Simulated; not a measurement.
AlNi$_{2}$: geometry relaxation (part 1 of 2)

- system: AlNi$_{2}$ (P4₂/mmc, 6 atoms in the cell)
- method: DFT PBE, scalar-relativistic, plane waves, PAW, spin-polarised

The structure was made by a generator, so it may or may not be a known phase. Figures and captions count atoms from 1; the log counts them from 0 in places.

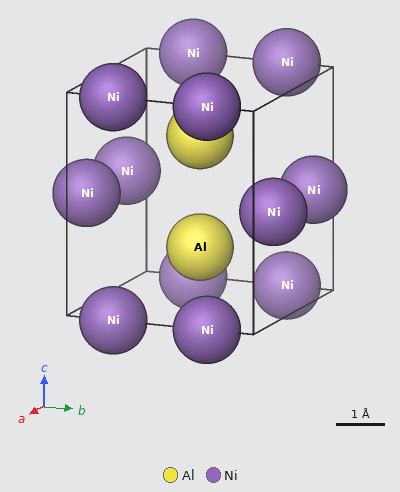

Figure 1. The starting structure (spheres-only view of the cell of the calculation, seen slightly off an axis).

## Key numbers

```csv
quantity,value
outcome,converged
space group (tolerance 0.01 Å),P4₂/mmc (131)
electrons treated,78
free energy,−24431.9150 eV
Fermi energy,11.106 eV
gap on the k-point mesh,none (metallic)
net moment of the cell,−1.74 μB
integrated absolute moment,2.04 μB
pressure,0.00 GPa
final volume,88.31 Å³
largest force (length of the vector) at the end,0.001 eV/Å
final cell,"a = 4.269 Å, b = 4.269 Å, c = 4.846 Å, α = 90.00°, β = 90.00°, γ = 90.00°"
hardware,"1 thread of Intel Xeon (Granite Rapids), 128 GiB of memory available, shared host"
wall time,2.3 min
peak memory,0.87 GiB
```

## Notes

The electronic state found may not be the lowest one. Warnings of the run: another magnetic order may lie lower.

## The input
```yaml
crystal:
  lattice:
    - [4.2767235635, 0.0, 0.0]
    - [0.0, 4.2767235635, 0.0]
    - [0.0, 0.0, 4.8382185031]
  atoms:
    - { symbol: Al, position: [0.5, 0.5, 0.25] }
    - { symbol: Al, position: [0.5, 0.5, 0.75] }
    - { symbol: Ni, position: [0.2494051175, 0.0, 0.5], spin: -0.62 }
    - { symbol: Ni, position: [0.7505948825, 0.0, 0.5], spin: -0.62 }
    - { symbol: Ni, position: [0.0, 0.2494051175, 0.0], spin: -0.62 }
    - { symbol: Ni, position: [0.0, 0.7505948825, 0.0], spin: -0.62 }
basis:
  ecutwfc: 420
kpoints:
  mp_grid: { grid: [10, 10, 8] }
hamiltonian:
  xc: pbe
scf:
  occupations: { method: gaussian, width: 0.1 }
output:
  forces: true
  stress: true
  eigenvalues: true
  populations: true
  write_density: true
  write_potential: true
  elf: true
  volumetric_format: npy
magnetization:
  spin_polarized: true
relax:
  adjacent_minimum: "off"
  f_tol: 0.01
  max_steps: 80
  cell: { stress_tol: 0.05 }
```

Command:
```bash
dft run input.yaml --threads 1 --pin off --max-ram 2560MiB --backend cpu --events-out ev --progress --plain --runs-dir out
```

## Output
```
Engine: dft, x86_64-unknown-linux-gnu
Pseudopotentials: kind: paw
Pseudopotential: Al, paw, valence charge 3, recommended cutoff 420 eV (normal), Al.paw
Pseudopotential: Ni, paw, valence charge 18, recommended cutoff 420 eV (normal), Ni.paw
Functional definition: PBE
  parameter kappa = 0.804
  parameter beta = 0.06672455060314922
  exchange = pbe_x(kappa = kappa, mu = beta*pi^2/3)
  correlation = pbe_c(beta = beta)
Crystal: 6 atoms, lattice volume = 88.493 Å³
Basis set: ecut = 420 eV, 1705 PW (Γ), exchange–correlation on 60×60×72 points (8 copies of the dense FFT grid, shifted against one another)
Bands: 49, of which v1, the nominal top of the filled ones, is band 39 counted from 1 (38 counted from 0)
Symmetry: 16 space group operations
Space group: P42/mmc (ITA 131), of the structure as read, at distance tolerance 4.5e-5 Å
Magnetic group: BNS 131.435 (UNI 1095), of the structure as read, at distance tolerance 4.5e-5 Å
k-points: 105 of 800
Non-local potential: Al, projectors of the file, l = 0: 2, l = 1: 2, l = 2: 1
Non-local potential: Ni, projectors of the file, l = 0: 3, l = 1: 2, l = 2: 3, l = 3: 1
PAW form: soft (Blöchl's): semilocal exchange-correlation on the pseudo side does not see the compensation charge
PAW one-centre angular grid: Al, 110 points (default); XC on 64 Gauss nodes
PAW one-centre angular grid: Ni, 590 points (default); XC on 64 Gauss nodes
Initial density: superposition of atomic densities (chi_scale 0.1, normalization cell)
Starting moments: Σ|m| = 2.48 μB on 4 of 6 sites
Initial wavefunctions: pseudopotential atomic-orbital guess
Functional: x = pbe(κ = 0.804, μ = 0.2195149727645171), c = pbe(β = 0.06672455060314922)
iter 1 solved again at ethr=1.17e-3 eV; its pass at ethr=3.10e-3 eV (dr2=9.16e-1 eV) is discarded
SCF iter   1: F=—  HF=-24426.885682 eV  |F-HF|=—  |Δ(HF+E_count)|=         —  Δρ=3.59e-2 (↑3.59e-2 ↓1.76e-2)  dr2=9.27e-1  dr2_m=3.32e-1  M=-2.727 μB ∫|m|=2.852 μB  β_m=0.30  ethr=1.17e-3  ⟨swp⟩=1.4  Hψ=49733  notcnv=0
Mixer restart at iter 1: flushing history
preconditioner: auto → Kerker (q_TF=auto, 2.672 Å⁻¹)  [metal: Δε(μ)=0.000 eV  Ē_g=6.027 eV  σ=0.100 eV  W_gap=0.00  n_scr=28 (ndim 8)  ℏωp=26.8 eV  f_vac=0.000  D(μ)=8.15/eV (n_scr^D=90)]
spin=Collinear: Kerker preconditioning applied to the charge; magnetization (m = ρ↑ − ρ↓) channel mixes plain (no charge-response kernel on spin).
SCF iter   2: F=—  HF=-24428.065672 eV  |F-HF|=—  |Δ(HF+E_count)|=    1.18e0  Δρ=2.47e-2 (↑2.16e-2 ↓2.47e-2)  dr2=1.42e0  dr2_m=1.15e-1  M=-2.570 μB ∫|m|=2.746 μB  β_m=0.51  ethr=1.17e-3  ⟨swp⟩=2.0  Hψ=12066  notcnv=0
SCF iter   3: F=—  HF=-24430.374183 eV  |F-HF|=—  |Δ(HF+E_count)|=    2.31e0  Δρ=1.74e-2 (↑1.74e-2 ↓1.60e-2)  dr2=1.25e0  dr2_m=1.81e-2  M=-2.404 μB ∫|m|=2.642 μB  β_m=0.76  ethr=1.17e-3  ⟨swp⟩=2.8  Hψ=16118  notcnv=0  defer=2
SCF iter   4: F=—  HF=-24432.087598 eV  |F-HF|=—  |Δ(HF+E_count)|=    1.71e0  Δρ=3.19e-2 (↑3.19e-2 ↓1.42e-2)  dr2=1.76e0  dr2_m=6.97e-2  M=-1.916 μB ∫|m|=2.290 μB  β_m=0.77  ethr=1.17e-3  ⟨swp⟩=2.7  Hψ=14087  notcnv=0  defer=544
SCF iter   5: F=—  HF=-24431.926982 eV  |F-HF|=—  |Δ(HF+E_count)|=   1.61e-1  Δρ=5.81e-3 (↑3.28e-3 ↓5.81e-3)  dr2=4.18e-2  dr2_m=2.58e-3  M=-1.831 μB ∫|m|=2.169 μB  β_m=0.88  ethr=1.17e-3  ⟨swp⟩=3.0  Hψ=17241  notcnv=0  defer=544
SCF iter   6: F=—  HF=-24431.912437 eV  |F-HF|=—  |Δ(HF+E_count)|=         —  Δρ=2.27e-3 (↑8.50e-4 ↓2.27e-3)  dr2=3.08e-3  dr2_m=1.42e-3  M=-1.740 μB ∫|m|=2.061 μB  β_m=0.88  ethr=5.36e-5  ⟨swp⟩=2.2  Hψ=15457  notcnv=0  defer=533
Mixer restart at iter 6: flushing history
SCF iter   7: F=—  HF=-24431.915534 eV  |F-HF|=—  |Δ(HF+E_count)|=   3.10e-3  Δρ=2.46e-3 (↑2.46e-3 ↓6.91e-4)  dr2=5.04e-3  dr2_m=7.43e-4  M=-1.716 μB ∫|m|=2.030 μB  β_m=0.88  ethr=3.95e-6  ⟨swp⟩=2.0  Hψ=18054  notcnv=0  defer=541
SCF iter   8: F=—  HF=-24431.915414 eV  |F-HF|=—  |Δ(HF+E_count)|=   1.20e-4  Δρ=2.31e-3 (↑2.31e-3 ↓1.52e-3)  dr2=7.69e-3  dr2_m=1.56e-4  M=-1.748 μB ∫|m|=2.058 μB  β_m=0.66  ethr=3.95e-6  ⟨swp⟩=2.0  Hψ=19772  notcnv=0  defer=533
SCF iter   9: F=—  HF=-24431.914158 eV  |F-HF|=—  |Δ(HF+E_count)|=   1.26e-3  Δρ=2.43e-4 (↑2.43e-4 ↓1.43e-4)  dr2=1.01e-4  dr2_m=1.60e-5  M=-1.733 μB ∫|m|=2.042 μB  β_m=0.83  ethr=3.95e-6  ⟨swp⟩=2.8  Hψ=19613  notcnv=0  defer=534
SCF iter  10: F=—  HF=-24431.914185 eV  |F-HF|=—  |Δ(HF+E_count)|=   2.76e-5  Δρ=1.27e-4 (↑1.07e-4 ↓1.27e-4)  dr2=4.92e-6  dr2_m=1.03e-5  M=-1.735 μB ∫|m|=2.043 μB  β_m=0.89  ethr=1.30e-7  ⟨swp⟩=2.0  Hψ=13564  notcnv=0  defer=534
SCF iter  11: F=—  HF=-24431.914189 eV  |F-HF|=—  |Δ(HF+E_count)|=   3.75e-6  Δρ=3.27e-5 (↑2.53e-5 ↓3.27e-5)  dr2=2.33e-6  dr2_m=5.63e-8  M=-1.734 μB ∫|m|=2.042 μB  β_m=0.94  ethr=6.31e-9  ⟨swp⟩=2.5  Hψ=18501  notcnv=0  defer=534
SCF iter  12: F=—  HF=-24431.914189 eV  |F-HF|=—  |Δ(HF+E_count)|=   1.61e-8  Δρ=1.12e-5 (↑1.12e-5 ↓2.49e-6)  dr2=6.57e-8  dr2_m=2.35e-8  M=-1.734 μB ∫|m|=2.043 μB  β_m=0.97  ethr=2.99e-9  ⟨swp⟩=2.0  Hψ=14527  notcnv=0  defer=534
SCF iter  13: F=-24431.914189 eV  HF=-24431.914189 eV  |F-HF|=1.45e-8  |Δ(HF+E_count)|=  5.82e-11  Δρ=4.17e-6 (↑4.17e-6 ↓1.21e-6)  dr2=1.53e-8  dr2_m=2.12e-9  M=-1.734 μB ∫|m|=2.043 μB  ethr=8.42e-11  ⟨swp⟩=11.9  Hψ=69058  notcnv=0
SCF 1 converged in 13 iterations: F = -24431.914189 eV  dr2 = 1.53e-8
  greatest PAW one-centre occupation: 1.001 electrons in one spin orbital (limit 2), on the Ni atom at site 5 (counted from 0), in its partial waves of l = 1
relax step   1: F+E_penalty+E_count = -24431.91418898 eV  Δ(F+E_penalty+E_count) = +0.000e0 eV  max|allowed force component| = 7.179e-2 eV/Å  Δτ_max = 0.0000 Å  P = -0.257 GPa  Ω = 88.493 Å³  (13 SCF iters, dr2 threshold 1.00e-7 eV, accepted)
Crystal: 6 atoms, lattice volume = 88.388 Å³
Initial density: handed on by an earlier stage of this run
Starting moments: Σ|m| = 2.48 μB on 4 of 6 sites; this step starts from the density that it was given
Initial wavefunctions: those handed on with the density
iter 1 solved again at ethr=6.94e-8 eV; its pass at ethr=3.10e-3 eV (dr2=5.42e-5 eV) is discarded
SCF iter   1: F=—  HF=-24431.914827 eV  |F-HF|=—  |Δ(HF+E_count)|=         —  Δρ=3.20e-4 (↑3.20e-4 ↓9.42e-5)  dr2=6.28e-5  dr2_m=1.55e-5  M=-1.738 μB ∫|m|=2.045 μB  β_m=0.65  ethr=6.94e-8  ⟨swp⟩=2.2  Hψ=42825  notcnv=0
preconditioner: auto → none  [metal: Δε(μ)=0.001 eV  Ē_g=6.346 eV  σ=0.100 eV  W_gap=0.01  n_scr=6 (ndim 8)  ℏωp=26.8 eV  f_vac=0.007  D(μ)=8.58/eV (n_scr^D=118)]
SCF iter   2: F=—  HF=-24431.914836 eV  |F-HF|=—  |Δ(HF+E_count)|=   8.67e-6  Δρ=2.01e-4 (↑2.01e-4 ↓1.96e-4)  dr2=8.10e-5  dr2_m=1.16e-6  M=-1.737 μB ∫|m|=2.044 μB  β_m=0.36  ethr=6.94e-8  ⟨swp⟩=2.0  Hψ=17755  notcnv=0
SCF iter   3: F=—  HF=-24431.914823 eV  |F-HF|=—  |Δ(HF+E_count)|=   1.26e-5  Δρ=1.13e-4 (↑1.13e-4 ↓2.41e-5)  dr2=3.93e-6  dr2_m=2.50e-6  M=-1.738 μB ∫|m|=2.045 μB  β_m=0.38  ethr=6.94e-8  ⟨swp⟩=2.7  Hψ=19418  notcnv=0
SCF iter   4: F=—  HF=-24431.914827 eV  |F-HF|=—  |Δ(HF+E_count)|=   3.46e-6  Δρ=4.59e-5 (↑4.59e-5 ↓1.86e-5)  dr2=1.33e-6  dr2_m=4.17e-7  M=-1.737 μB ∫|m|=2.044 μB  β_m=0.40  ethr=5.04e-9  ⟨swp⟩=2.4  Hψ=16007  notcnv=0
SCF iter   5: F=—  HF=-24431.914831 eV  |F-HF|=—  |Δ(HF+E_count)|=   4.38e-6  Δρ=3.40e-5 (↑3.40e-5 ↓5.98e-6)  dr2=8.11e-7  dr2_m=2.32e-7  M=-1.737 μB ∫|m|=2.044 μB  β_m=0.70  ethr=1.71e-9  ⟨swp⟩=2.0  Hψ=14560  notcnv=0
SCF iter   6: F=—  HF=-24431.914835 eV  |F-HF|=—  |Δ(HF+E_count)|=   4.00e-6  Δρ=2.92e-5 (↑2.92e-5 ↓7.09e-6)  dr2=4.09e-7  dr2_m=2.57e-7  M=-1.736 μB ∫|m|=2.043 μB  β_m=0.85  ethr=1.04e-9  ⟨swp⟩=2.0  Hψ=15074  notcnv=0
SCF iter   7: F=—  HF=-24431.914836 eV  |F-HF|=—  |Δ(HF+E_count)|=   1.02e-6  Δρ=9.28e-6 (↑9.28e-6 ↓3.63e-6)  dr2=1.58e-7  dr2_m=1.53e-8  M=-1.735 μB ∫|m|=2.041 μB  β_m=0.75  ethr=5.24e-10  ⟨swp⟩=2.5  Hψ=19279  notcnv=0
SCF iter   8: F=-24431.914836 eV  HF=-24431.914836 eV  |F-HF|=7.49e-10  |Δ(HF+E_count)|=   4.11e-8  Δρ=2.00e-6 (↑2.00e-6 ↓9.11e-7)  dr2=1.83e-9  dr2_m=1.40e-9  M=-1.735 μB ∫|m|=2.041 μB  ethr=2.02e-10  ⟨swp⟩=6.0  Hψ=62408  notcnv=0
SCF 2 converged in 8 iterations: F = -24431.914836 eV  dr2 = 1.83e-9
  greatest PAW one-centre occupation: 1.001 electrons in one spin orbital (limit 2), on the Ni atom at site 3 (counted from 0), in its partial waves of l = 1
relax step   2: F+E_penalty+E_count = -24431.91483600 eV  Δ(F+E_penalty+E_count) = -6.470e-4 eV  max|allowed force component| = 3.433e-2 eV/Å  Δτ_max = 0.0010 Å  P = -0.109 GPa  Ω = 88.388 Å³  energy of the carried Pulay correction = +3.670e-5 eV  (8 SCF iters, dr2 threshold 5.19e-7 eV, accepted)
Crystal: 6 atoms, lattice volume = 88.313 Å³
iter 1 solved again at ethr=5.41e-8 eV; its pass at ethr=3.10e-3 eV (dr2=4.22e-5 eV) is discarded
SCF iter   1: F=—  HF=-24431.915022 eV  |F-HF|=—  |Δ(HF+E_count)|=         —  Δρ=2.78e-4 (↑2.78e-4 ↓8.01e-5)  dr2=4.67e-5  dr2_m=1.26e-5  M=-1.738 μB ∫|m|=2.043 μB  β_m=0.65  ethr=5.41e-8  ⟨swp⟩=2.2  Hψ=42619  notcnv=0
preconditioner: auto → none  [metal: Δε(μ)=0.006 eV  Ē_g=6.353 eV  σ=0.100 eV  W_gap=0.04  n_scr=6 (ndim 8)  ℏωp=26.8 eV  f_vac=0.007  D(μ)=8.54/eV (n_scr^D=102)]
SCF iter   2: F=—  HF=-24431.915027 eV  |F-HF|=—  |Δ(HF+E_count)|=   5.57e-6  Δρ=1.54e-4 (↑1.50e-4 ↓1.54e-4)  dr2=4.71e-5  dr2_m=1.01e-6  M=-1.737 μB ∫|m|=2.043 μB  β_m=0.37  ethr=5.41e-8  ⟨swp⟩=2.0  Hψ=17722  notcnv=0
SCF iter   3: F=—  HF=-24431.915021 eV  |F-HF|=—  |Δ(HF+E_count)|=   6.76e-6  Δρ=9.86e-5 (↑9.86e-5 ↓2.06e-5)  dr2=3.35e-6  dr2_m=1.88e-6  M=-1.738 μB ∫|m|=2.043 μB  β_m=0.39  ethr=5.41e-8  ⟨swp⟩=2.1  Hψ=15205  notcnv=0
SCF iter   4: F=—  HF=-24431.915022 eV  |F-HF|=—  |Δ(HF+E_count)|=   1.61e-6  Δρ=4.07e-5 (↑4.07e-5 ↓1.93e-5)  dr2=1.14e-6  dr2_m=3.36e-7  M=-1.738 μB ∫|m|=2.043 μB  β_m=0.39  ethr=4.30e-9  ⟨swp⟩=2.0  Hψ=14601  notcnv=0
SCF iter   5: F=—  HF=-24431.915025 eV  |F-HF|=—  |Δ(HF+E_count)|=   2.92e-6  Δρ=2.77e-5 (↑2.77e-5 ↓6.02e-6)  dr2=5.95e-7  dr2_m=1.37e-7  M=-1.737 μB ∫|m|=2.043 μB  β_m=0.70  ethr=1.46e-9  ⟨swp⟩=2.0  Hψ=14536  notcnv=0
SCF iter   6: F=—  HF=-24431.915028 eV  |F-HF|=—  |Δ(HF+E_count)|=   2.55e-6  Δρ=2.57e-5 (↑2.57e-5 ↓4.09e-6)  dr2=3.76e-7  dr2_m=1.68e-7  M=-1.737 μB ∫|m|=2.042 μB  β_m=0.85  ethr=7.63e-10  ⟨swp⟩=2.0  Hψ=14930  notcnv=0
SCF iter   7: F=—  HF=-24431.915028 eV  |F-HF|=—  |Δ(HF+E_count)|=   8.20e-7  Δρ=5.36e-6 (↑5.36e-6 ↓3.00e-6)  dr2=7.21e-8  dr2_m=3.96e-9  M=-1.736 μB ∫|m|=2.041 μB  β_m=0.77  ethr=4.82e-10  ⟨swp⟩=2.4  Hψ=19300  notcnv=0
SCF iter   8: F=-24431.915028 eV  HF=-24431.915028 eV  |F-HF|=4.28e-9  |Δ(HF+E_count)|=   1.06e-8  Δρ=2.57e-6 (↑2.57e-6 ↓6.90e-7)  dr2=6.09e-9  dr2_m=1.70e-9  M=-1.736 μB ∫|m|=2.041 μB  ethr=9.24e-11  ⟨swp⟩=5.9  Hψ=60507  notcnv=0
SCF 3 converged in 8 iterations: F = -24431.915028 eV  dr2 = 6.09e-9
relax step   3: F+E_penalty+E_count = -24431.91502844 eV  Δ(F+E_penalty+E_count) = -1.924e-4 eV  max|allowed force component| = 6.153e-4 eV/Å  Δτ_max = 0.0009 Å  P = +0.001 GPa  Ω = 88.313 Å³  energy of the carried Pulay correction = +6.319e-5 eV  (8 SCF iters, dr2 threshold 1.03e-7 eV, accepted)
Initial wavefunctions: pseudopotential atomic-orbital guess (no wavefunctions were taken with the density)
iter 1 solved again at ethr=8.70e-8 eV; its pass at ethr=3.10e-3 eV (dr2=6.79e-5 eV) is discarded
SCF iter   1: F=—  HF=-24431.914963 eV  |F-HF|=—  |Δ(HF+E_count)|=         —  Δρ=2.23e-6 (↑2.23e-6 ↓1.70e-6)  dr2=4.44e-9  dr2_m=3.80e-10  M=-1.736 μB ∫|m|=2.041 μB  β_m=0.65  ethr=8.70e-8  ⟨swp⟩=3.1  Hψ=67295  notcnv=0
eigensolver tolerance schedule: the retry pair's looser diagonalisation over-reported the residual by 15285.60 of it (diagonalisation noise at 0.75 of the residual, at the tolerance the schedule requests for it); recorded, not acted on — ethr = c·dr2/N_el stays at c = 1.0e-1
preconditioner: auto → none  [metal: Δε(μ)=0.006 eV  Ē_g=6.354 eV  σ=0.100 eV  W_gap=0.04  n_scr=6 (ndim 8)  ℏωp=26.8 eV  f_vac=0.007  D(μ)=8.54/eV (n_scr^D=102)]
SCF iter   2: F=—  HF=-24431.914963 eV  |F-HF|=—  |Δ(HF+E_count)|=   1.15e-7  Δρ=1.44e-6 (↑1.44e-6 ↓6.25e-7)  dr2=1.31e-9  dr2_m=3.49e-10  M=-1.736 μB ∫|m|=2.041 μB  β_m=0.49  ethr=5.69e-12  ⟨swp⟩=3.0  Hψ=24598  notcnv=0
SCF iter   3: F=—  HF=-24431.914963 eV  |F-HF|=—  |Δ(HF+E_count)|=   2.74e-9  Δρ=1.23e-6 (↑7.69e-7 ↓1.23e-6)  dr2=1.18e-9  dr2_m=2.94e-10  M=-1.736 μB ∫|m|=2.041 μB  β_m=0.46  ethr=1.68e-12  ⟨swp⟩=2.0  Hψ=17776  notcnv=0
SCF iter   4: F=—  HF=-24431.914963 eV  |F-HF|=—  |Δ(HF+E_count)|=  1.89e-10  Δρ=1.34e-6 (↑1.34e-6 ↓3.32e-7)  dr2=6.35e-10  dr2_m=5.28e-10  M=-1.736 μB ∫|m|=2.041 μB  β_m=0.73  ethr=1.51e-12  ⟨swp⟩=2.0  Hψ=14657  notcnv=0
SCF iter   5: F=—  HF=-24431.914963 eV  |F-HF|=—  |Δ(HF+E_count)|=   1.49e-9  Δρ=5.48e-7 (↑5.48e-7 ↓3.83e-7)  dr2=2.24e-10  dr2_m=1.05e-10  M=-1.736 μB ∫|m|=2.041 μB  β_m=0.69  ethr=1.00e-12  ⟨swp⟩=2.0  Hψ=16342  notcnv=0
SCF iter   6: F=—  HF=-24431.914963 eV  |F-HF|=—  |Δ(HF+E_count)|=  5.57e-10  Δρ=1.57e-7 (↑1.57e-7 ↓1.03e-7)  dr2=4.32e-11  dr2_m=1.44e-12  M=-1.736 μB ∫|m|=2.041 μB  β_m=0.63  ethr=1.00e-12  ⟨swp⟩=2.0  Hψ=15093  notcnv=0
SCF iter   7: F=-24431.914963 eV  HF=-24431.914963 eV  |F-HF|=2.91e-11  |Δ(HF+E_count)|=  1.46e-11  Δρ=8.41e-8 (↑8.41e-8 ↓5.48e-8)  dr2=1.28e-11  dr2_m=3.25e-13  M=-1.736 μB ∫|m|=2.041 μB  ethr=1.00e-12  ⟨swp⟩=4.1  Hψ=46094  notcnv=0
SCF 4 converged in 7 iterations: F = -24431.914963 eV  dr2 = 1.28e-11
relax step   4: F+E_penalty+E_count = -24431.91496252 eV  Δ(F+E_penalty+E_count) = +6.592e-5 eV  max|allowed force component| = 6.142e-4 eV/Å  Δτ_max = 0.0000 Å  P = +0.001 GPa  Ω = 88.313 Å³  stress off target by 5.23e-3 GPa  SCF on the basis re-selected at this cell (its energy is not comparable with the rows above)  (7 SCF iters)
```

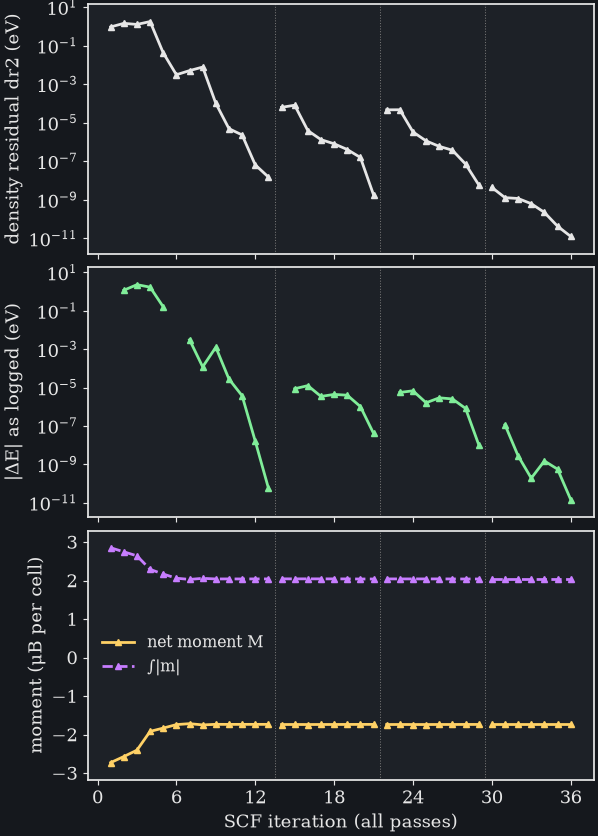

Figure 2. Convergence of the self-consistent field: density residual dr2, size of the energy change and magnetic moment against the SCF iteration. The dotted lines part the SCF passes of the relaxation: geometry steps, rejected trials and re-solves on a re-selected basis. The passes take 13, 8, 8 and 7 iterations. The net moment goes from −2.7 to −1.7 μB per cell.
